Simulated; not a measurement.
System: CuF₂, space group P4_2/mnm, 6 atoms in the cell, a structure borrowed from another compound.

```cif
data_structure
_symmetry_space_group_name_H-M 'P4_2/mnm'
_symmetry_Int_Tables_number 136
_cell_length_a 4.8632
_cell_length_b 4.8632
_cell_length_c 3.1969
_cell_angle_alpha 90.000
_cell_angle_beta 90.000
_cell_angle_gamma 90.000
_cell_volume 75.61
loop_
_atom_site_label
_atom_site_type_symbol
_atom_site_symmetry_multiplicity
_atom_site_Wyckoff_symbol
_atom_site_fract_x
_atom_site_fract_y
_atom_site_fract_z
_atom_site_occupancy
Cu1 Cu 2 a 0.00000 0.00000 0.00000 1
F1 F 4 f 0.30400 0.30400 0.00000 1
```

Computed with an electronic-structure code: DFT with LDA, PAW plane waves, Ueff = 5.45 eV on Cu d, spin-polarised, 5×5×7 k mesh, Fermi-Dirac smearing of 0.012 eV.

How will the Cu d shell be filled?

Counting eigenvalues over 0.6 as filled, Cu (atom A) has 9 filled d states (d⁹), 5 up and 4 down; the eigenvalues sum to 9.2; Cu (atom B) has 9 filled d states (d⁹), 4 up and 5 down; the eigenvalues sum to 9.2. The small eigenvalues come from mixing with neighbours' orbitals.

The structure was built from a prototype or by substitution, so it need not be a known phase. The atoms aren't at rest in this cell (largest force 0.7 eV/Å), so the relaxed material can differ. The cell is at −15 GPa in this functional.

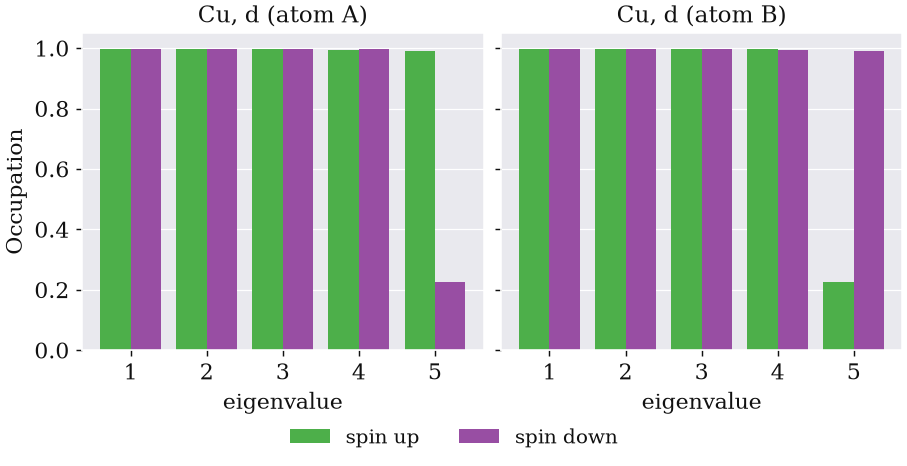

Eigenvalues of the local occupation matrix of the d shell, one panel for each unlike atom (Löwdin-orthogonalised atomic projectors).

The run behind this (6 atoms in its input) took 50 s of wall time on one thread of Intel Xeon Platinum 8488C (Sapphire Rapids). The command was `dft run input.yaml --threads 1 --pin off --max-ram 2560MiB --backend cpu --events-out ev --progress --plain --runs-dir out`. The host was shared with other jobs. The program was a development build.
